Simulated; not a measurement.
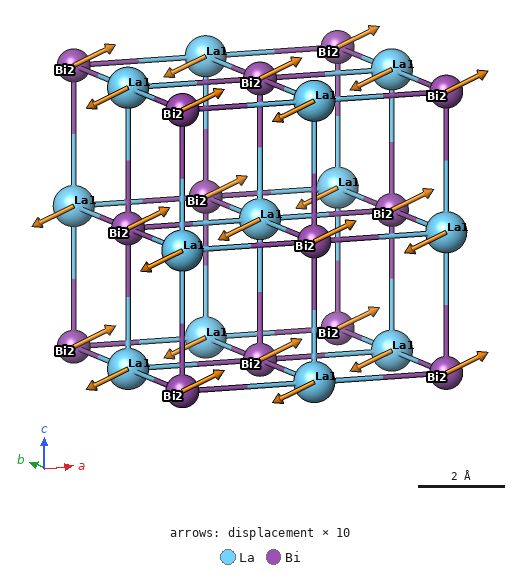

Crystalline LaBi (built on the rocksalt type). The orange arrows show how the atoms are displaced (without the part that the change of the cell carries along), magnified 10 times. Besides, the cell is strained by +0.4 % roughly along [1 1 0], −0.5 % roughly along [−1 1 3], −1.7 % roughly along [2 −2 1] (volume −1.7 %). The picture is a ball-and-stick view of the conventional cell (4 times the calculation's cell), seen slightly off an axis. Lengths and directions refer to the drawn axes.

Method: DFT r2SCAN, scalar-relativistic, plane waves, PAW. Settings: plane-wave cutoff 500 eV; k-point mesh 10 × 10 × 10; occupations gaussian; smearing width 0.05 eV; no spin polarisation.

Q: Describe the displacements and the computed response.

A: Atoms are displaced by 0.11 Å relative to the cell: Bi2 0.11 Å along [3 −2 2], La1 0.11 Å along [−3 2 −2]. No relaxation follows. The energy rises by 45.7 meV per atom. The pressure goes from 0.0 to 1.5 GPa. The principal stresses (compression positive) are 2.0 GPa along [3 0 −1], 1.4 GPa roughly along [1 3 2], 1.1 GPa along [−1 2 −3]. The largest forces, 0.78 eV/Å, act on La1 and Bi2; on Bi2 it points roughly along [−2 1 −1]. The forces point straight back along the displacements (cosine −1.00). Among the bonded contacts that change: Bi–La 3.332 → 3.155 to 3.490 Å. The space group (tolerance 0.01 Å) goes from Fm-3m (No. 225) to P1 (No. 1).

Run times: of two timed runs behind this (r2SCAN single point; inputs of 2 atoms), the shorter needed 5.3 s of wall time and the longer 80 s, on 2 threads of Arm Neoverse V1. Launch command: `dft run input.yaml --threads 2 --pin off --max-ram 2662MiB --backend cpu --events-out ev --progress --plain --runs-dir out`. The hosts were shared, so the times are rough. The program was a development build.
